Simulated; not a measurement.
Structure (in its standard cell), the end point of a relaxation at fixed volume with DFT r2SCAN, scalar-relativistic, plane waves, PAW; the starting structure was generated, so it need not be a known form of this composition:

```xyz
2
Lattice="2.7356 0.0000 0.0000 -1.3678 2.3691 0.0000 0.0000 0.0000 4.6265" Properties=species:S:1:pos:R:3 pbc="T T T"
Pd    0.0000    1.5794    3.4699
Pd    1.3678    0.7897    1.1566
```

Q: Predict the [102] zone-axis pattern (300 kV, kinematic, B = 0.5 Å²).

A: The spots form a rectangular net whose two shortest vectors correspond to d = 2.37 Å and 1.31 Å, 90.0° apart. They are 0 -1 0 and -2 1 1 (itself extinct). The pattern has symmetry 2mm. A glide plane extinguishes reflections such as 2 -1 -1.

Strongest reflections with d > 0.80 Å, one of each family (|F|² from tabulated Gaussian fits of the electron scattering factors, times a small damping for the curvature of the Ewald sphere):

```
   hkl  d (Å)  I (strongest = 100)
 0 1 0  2.369                  100
2 0 -1  1.148                   67
2 1 -1  0.879                   28
 0 2 0  1.185                   24
```

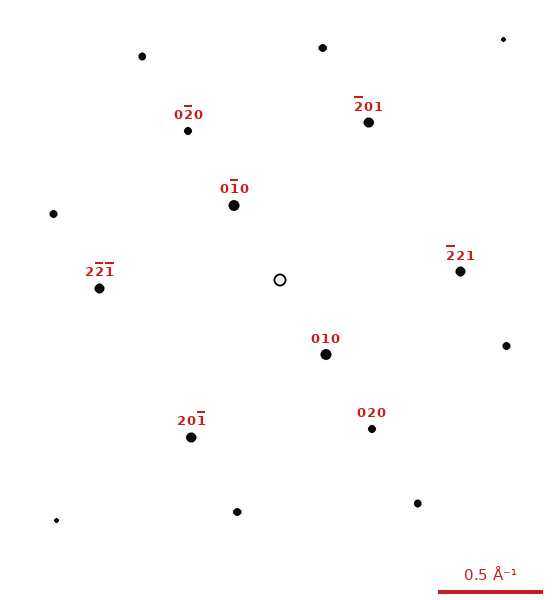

Calculated pattern, seen from the source side with [102] pointing towards the source.

The r2SCAN fixed-volume relaxation behind this (2 atoms in its input) took 22 s on 2 threads (processor not recorded). The program was a development build.
